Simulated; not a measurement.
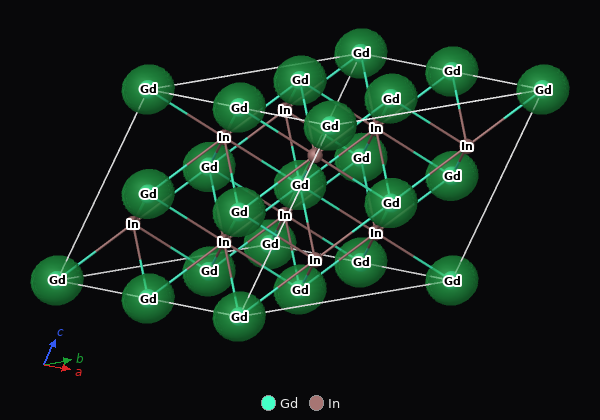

Figure 1: GdIn. Isosurface of the magnetisation density (up minus down) at +0.3 e/Å³ (green), seen at an oblique angle. Sticks mark near contacts.

Space group Pm-3m; a generated structure, not necessarily the stable one; built by placing these elements on a known structure type; spin-polarised.

Method: DFT PBEsol, scalar-relativistic, plane waves, PAW.

The density is the valence pseudo-density of a PAW calculation; it isn't the true density close to the nuclei.

```
CELL_PARAMETERS angstrom
-7.48104 0.00000 0.00000
-3.74052 7.48104 0.00000
-3.74052 0.00000 -7.48104
ATOMIC_POSITIONS crystal
Gd 0.25000 0.00000 0.50000
Gd 0.00000 0.50000 0.50000
Gd 0.25000 0.50000 0.00000
Gd 0.75000 0.00000 0.50000
Gd 0.00000 0.00000 0.00000
Gd 0.50000 0.50000 0.50000
Gd 0.75000 0.50000 0.00000
Gd 0.50000 0.00000 0.00000
In 0.50000 0.25000 0.25000
In 0.25000 0.75000 0.25000
In 0.50000 0.75000 0.75000
In 0.00000 0.25000 0.25000
In 0.25000 0.25000 0.75000
In 0.75000 0.75000 0.25000
In 0.00000 0.75000 0.75000
In 0.75000 0.25000 0.75000
```

> Which atoms carry the moments, and with what signs?

The spin density sits on Gd: +7.0 μB (×8) in one cell of 16 atoms: parallel moments (a ferromagnetic arrangement) in this solution. The cell of the calculation (16 atoms) carries 57.2 μB of net spin moment.

The PBEsol single point behind this (16 atoms in its input) took 14 s on 8 threads of AMD EPYC 9R45 (Zen 5), with a peak memory of 3.7 GiB. Command: `dft run input.yaml --threads 8 --pin off --max-ram 14336MiB --backend cpu --events-out ev --progress --plain --runs-dir out`. The host was shared, and the program was a development build.
